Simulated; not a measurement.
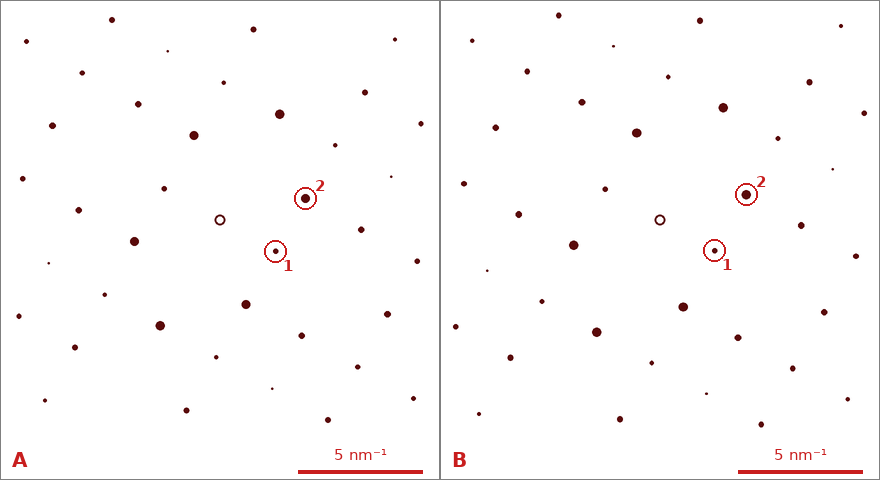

Kinematic electron diffraction patterns (200 kV, B = 0.5 Å², same scale) along [100] of the run's own cell, for the start and the end of one relaxation of GdSi with DFT PBEsol, scalar-relativistic, plane waves, PAW. k mesh 10×10×8. The start is a generated model structure, and the relaxation ends in the nearest stationary point of its symmetry, not necessarily the ground state. Spot 1 is 0 -1 0 and spot 2 is 0 -1 -1 in both.

Start structure:

```yaml
crystal:
  lattice:
    - [2.06306, -5.45172, 0.00000]
    - [2.06306, 5.45172, 0.00000]
    - [0.00000, 0.00000, 4.06572]
  atoms:
    - { symbol: Gd, position: [0.85475, 0.14525, 0.25000] }
    - { symbol: Gd, position: [0.14525, 0.85475, 0.75000] }
    - { symbol: Si, position: [0.56400, 0.43600, 0.25000] }
    - { symbol: Si, position: [0.43600, 0.56400, 0.75000] }
```

Which pattern belongs to the start structure, and which to the relaxed one?

Answer. A is the start: its cell gives d(1) = 3.859 Å, d(2) = 2.799 Å and an angle of 43.5°. B is the relaxed structure, with d(1) = 3.931 Å (+1.9 %), d(2) = 2.746 Å (-1.9 %) and 45.7°.

Summarise the relaxation behind the change.

Answer. The volume changed by -5.8 % to 21.53 Å³ an atom; with the mean shift removed, the atoms moved by up to 0.10 Å relative to the cell; the space group stayed Cmcm (No. 63); the free energy fell by 51 meV an atom. Relaxed cell: a = 5.709 Å, b = 5.709 Å, c = 3.837 Å, α = 90.00°, β = 90.00°, γ = 136.48°.

Run time: the PBEsol cell relaxation behind this (4 atoms in its input) took 2.1 min of wall time on 4 threads of Arm Neoverse V2, with a peak memory of 0.96 GiB. Launch command: `dft run input.yaml --threads 4 --pin off --max-ram 8192MiB --backend cpu --events-out ev --progress --plain --runs-dir out`. The host was shared with other jobs. The program was a development build.
